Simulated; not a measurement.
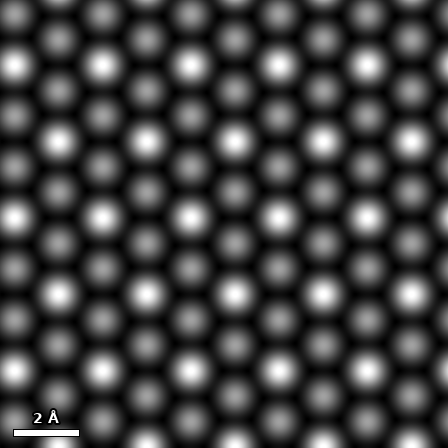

Dark-field STEM-like image of a crystal. Simulated incoherent Z contrast: every atom adds Z^1.6 spread by a probe of 0.73 Å full width; channelling and multiple scattering are left out. The probe carries 15 % of its weight in a tail 2.5 times as wide. The display is stretched by a gamma of 0.65; percentages refer to the linear signal.

> Give the net of the columns and its spacings.

The pattern repeats on a hexagonal net with a repeat of 2.8 Å.

> What is the plane group of the image?

p6mm: sixfold points with mirror lines through them.

> How many columns does the smallest repeating cell hold, and how many levels of brightness?

3 columns in the primitive cell of 6.6 Å², with 2 levels of brightness (about 100, 50 % of the brightest, counted from the darkest point).

The crystal is Pt (P6_3/mmc, No. 194) seen along [001]. Atomic positions: the geometry relaxed with the program, DFT r2SCAN, scalar-relativistic, plane waves, PAW; the starting structure was generated, so it need not be a known form of this composition.

The r2SCAN cell relaxation behind this (4 atoms in its input) needed 3 min on one thread (processor not recorded). The program was a development build.
